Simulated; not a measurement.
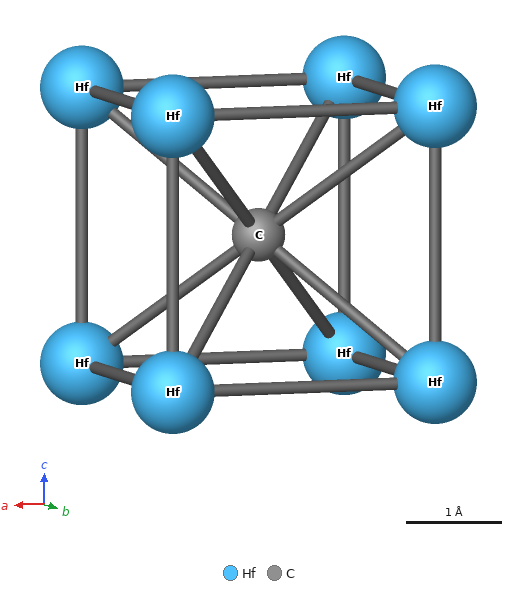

Lattice vibrations of solid HfC (a generated structure) at a fixed volume, space group Pm-3m (No. 221), at the zone centre. A ball-and-stick model of the cell of the calculation, seen from a free direction.

These are results of an electronic-structure code, DFT PBE, scalar-relativistic, plane waves, PAW, not measurements.

The input:
```yaml
crystal:
  lattice:
    - [2.9223, 0.0, 0.0]
    - [0.0, 2.9223, 0.0]
    - [0.0, 0.0, 2.9223]
  atoms:
    - { symbol: Hf, position: [0.0, 0.0, 0.0] }
    - { symbol: C, position: [0.5, 0.5, 0.5] }
basis:
  ecutwfc: 420
kpoints:
  mp_grid: { grid: [14, 14, 14] }
hamiltonian:
  xc: pbe
scf:
  occupations: { method: fermi_dirac, width: 0.15 }
output:
  eigenvalues: true
phonons:
  method: dfpt
  eigenvectors: true
```

Run as
```bash
dft run input.yaml --threads 1 --pin off --max-ram 1228MiB --backend cpu --events-out ev --progress --plain --runs-dir out
```

The frequencies depend somewhat on the k-mesh and the smearing.

Question: Which optical modes does it have, at what frequencies, and is it stable there?

Answer: The calculation's cell holds 2 atoms, so there are 3 optical modes, in 1 level. The optical modes span T₁u. No level is unstable.

| level | symmetry | frequency (cm⁻¹) | activity |
| --- | --- | --- | --- |
| 1 | T₁u | 60 | infrared-active |

In this calculation the crystal has no gap, so free carriers would screen its infrared response.

The modes drawn as arrows (one member of each degenerate set):

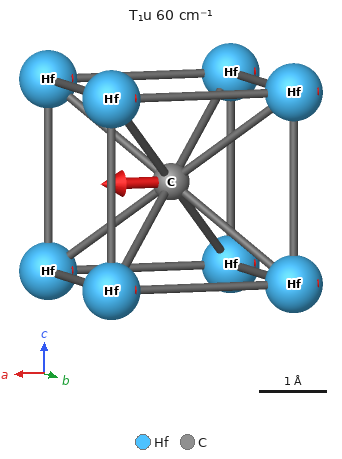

Time and hardware: the PBE phonon run behind this took 22 s of wall time on one thread of Intel Xeon 6975P-C (Granite Rapids), with a peak memory of 0.76 GiB. The host was shared, so the time is rough. The program was a development build.
